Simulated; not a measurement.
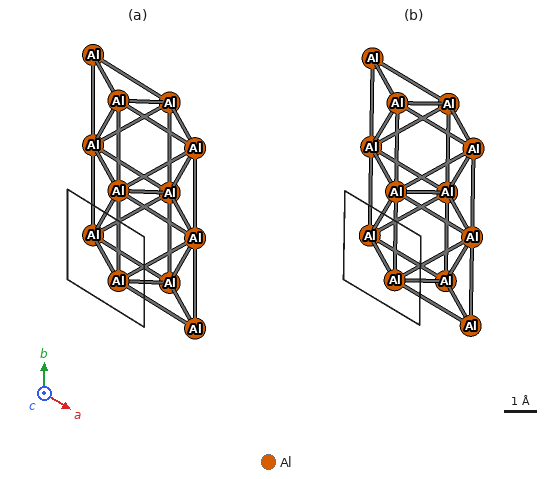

The structure of crystalline Al (a generated structure, set up in Cmcm) before (left) and after (right) a relaxation, at one scale.

A ball-and-stick model of the cell of the calculation, repeated 2 × 3 × 1 with one cell outlined, seen along the c axis.

Level of theory: DFT PBE, scalar-relativistic, plane waves, PAW.

Input
```yaml
crystal:
  lattice:
    - [1.4098501795, -2.5348578278, 0.0]
    - [1.4098501795, 2.5348578278, 0.0]
    - [0.0, 0.0, 4.6579198337]
  atoms:
    - { symbol: Al, position: [0.6655690768, 0.3344309232, 0.75] }
    - { symbol: Al, position: [0.3344309232, 0.6655690768, 0.25] }
basis:
  ecutwfc: 420
kpoints:
  mp_grid: { grid: [22, 22, 12] }
hamiltonian:
  xc: pbe
scf:
  occupations: { method: gaussian, width: 0.1 }
output:
  forces: true
  stress: true
  eigenvalues: true
relax:
  adjacent_minimum: "off"
  f_tol: 0.01
  max_steps: 80
  cell: { stress_tol: 0.05 }
```

Command:
```bash
dft run input.yaml --threads 1 --pin off --max-ram 2560MiB --backend cpu --events-out ev --progress --plain --runs-dir out
```

### What changed between the two?

The largest moves relative to the cell, 0.006 Å, are those of Al1 and Al2. Al1 goes along [1 −1 0]. The drawn cell changes at constant volume: a = b 2.901 → 2.851 Å (−1.7 %), c 4.658 → 4.730 Å (+1.5 %), γ 121.8° → 120.0°. Near-neighbour distances that change, for instance: Al1–Al1 2.901 → 2.851 Å, Al1–Al1 (another image) 2.820 → 2.851 Å, Al1–Al2 2.854 → 2.881 Å. The space group (tolerance 0.01 Å) goes from Cmcm (No. 63) to P6_3/mmc (No. 194). The energy falls by 2.7 meV per atom in 4 accepted moves (7 points after the start). Largest force component: 0.0034 eV/Å at the start, 0.00029 eV/Å at the end. Pressure: 0.05 GPa at the start and 0.00 GPa at the end. The line search rejected the trial step at point 3 of the run, counted from 0. The SCF was repeated twice at an unchanged geometry on a basis and grid sized afresh for the cell, which shifted the energy by less than 0.05 meV per atom at most.

The PBE cell relaxation behind this (2 atoms in its input) took 2 min of wall time on one thread of Arm Neoverse V1, with a peak memory of 0.56 GiB. The host was shared with other jobs. The program was a development build.
